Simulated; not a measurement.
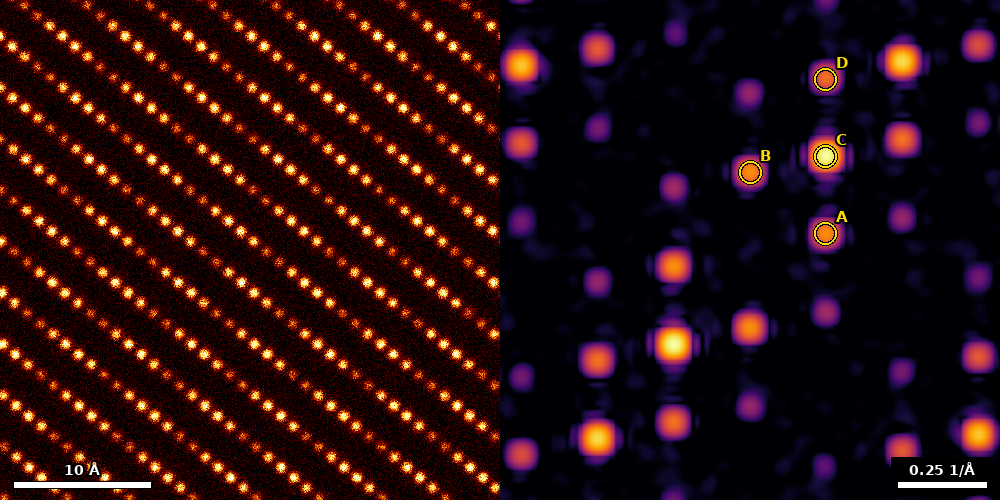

Z-contrast image of a crystal. Simulated incoherent Z contrast: every atom adds Z^1.7 spread by a probe of 0.54 Å full width; channelling and multiple scattering are left out. The probe carries 15 % of its weight in a tail 2.5 times as wide. The display is stretched by a gamma of 0.8; percentages refer to the linear signal. Shot noise was added.

The right panel is the modulus of the image's Fourier transform on a logarithmic scale.

Which lattice spacings do the marked spots stand for, and what angle do A and B enclose?

A: 4.5 Å, B: 4.5 Å, C: 2.9 Å, D: 1.9 Å; A and B enclose about 78°.

The crystal is K3As (P6_3/mmc, No. 194) along [211]; the spots are (0 -1 1), (1 -1 -1), (1 -2 0) and (2 -3 -1). Model: the geometry relaxed with the program, DFT, PAW plane waves, r2scan; the starting structure was generated, so it need not be a known form of this composition.

The run behind this (8 atoms in its input) needed 2.3 min on 2 threads (processor not recorded). Launch command: `dft run input.yaml --threads 2 --pin off --max-ram 3584MiB --backend cpu --events-out ev --progress --plain --runs-dir out`. The program was a development build.
